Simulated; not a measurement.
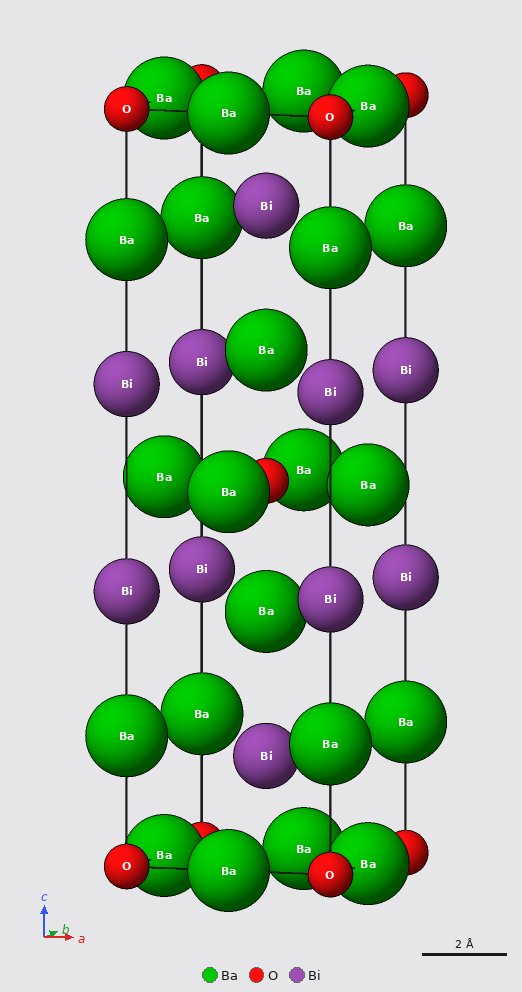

An orthographic spheres-only view of the structure, slightly off an axis. Atoms at the boundary of the conventional unit cell (the box) are drawn once for each face, edge or corner they touch. Cell: a = 5.21 Å, b = 5.21 Å, c = 18.28 Å, α = 90.00°, β = 90.00°, γ = 90.00°.

The picture shows a generated cell, made by putting these elements into a known structure type (the compound may or may not exist in this form); the geometry isn't optimised. It went into a calculation with the program.

> Describe the crystal.

The compound is Ba₄Bi₂O. It takes space group I4/mmm (No. 139) on a body-centred tetragonal lattice. Content of the cell: 8 Ba, 4 Bi, 2 O (Z = 2). O bonds to six Ba in a distorted octahedral arrangement at about 2.6 to 3.2 Å. The coordination shell of Bi holds nine Ba at about 3.5 to 3.7 Å. Ba takes two kinds of site: 4e with five Bi and one O in a distorted octahedral arrangement (about 3.5 to 3.7 Å to Bi, 3.2 Å to O); 4c with four Bi and two O in a distorted octahedral arrangement (about 3.6 Å to Bi, 2.6 Å to O).

Run with an electronic-structure code, DFT, PAW plane waves, r2SCAN and these settings: a basis cut at 500 eV, k-points about 0.25 Å⁻¹ apart, Gaussian smearing of 0.02 eV, no spin polarisation.

> Metal or not?

A semiconductor at this level, with a gap of 0.81 eV on the k-mesh.

> What does a Bader analysis give?

Ba +1.29 e; Bi -1.85 e; O -1.48 e.

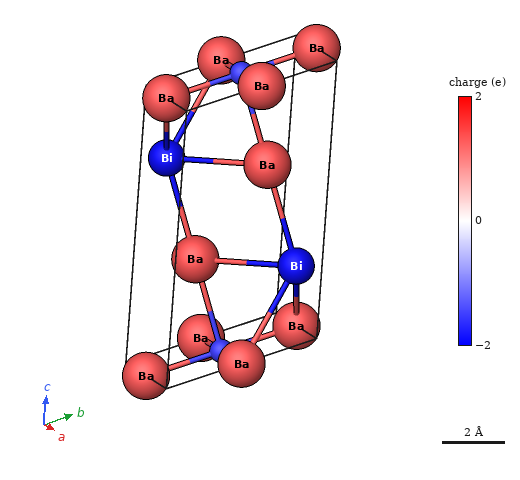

The atoms coloured by those charges. The run's cell of 7 atoms is drawn, so axes and origin can differ from the first picture.

> Is the structure in equilibrium?

No. The largest force is 0.21 eV/Å, on Bi. The pressure is 2.4 GPa, so the cell would expand.

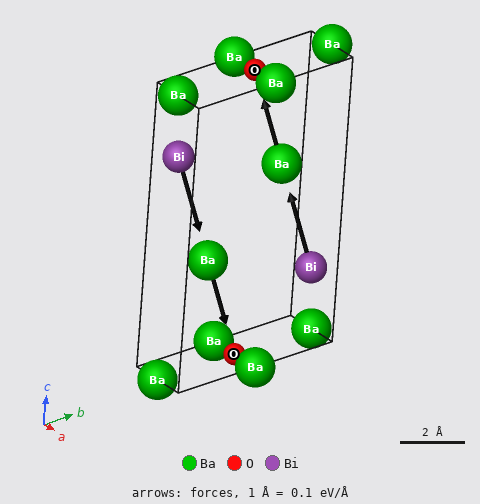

The forces as arrows. The run's cell of 7 atoms is drawn, so axes and origin can differ from the first picture.

Run time: the run behind this (7 atoms in its input) took 72 s (wall time) on one thread (processor not recorded). The program was a development build.
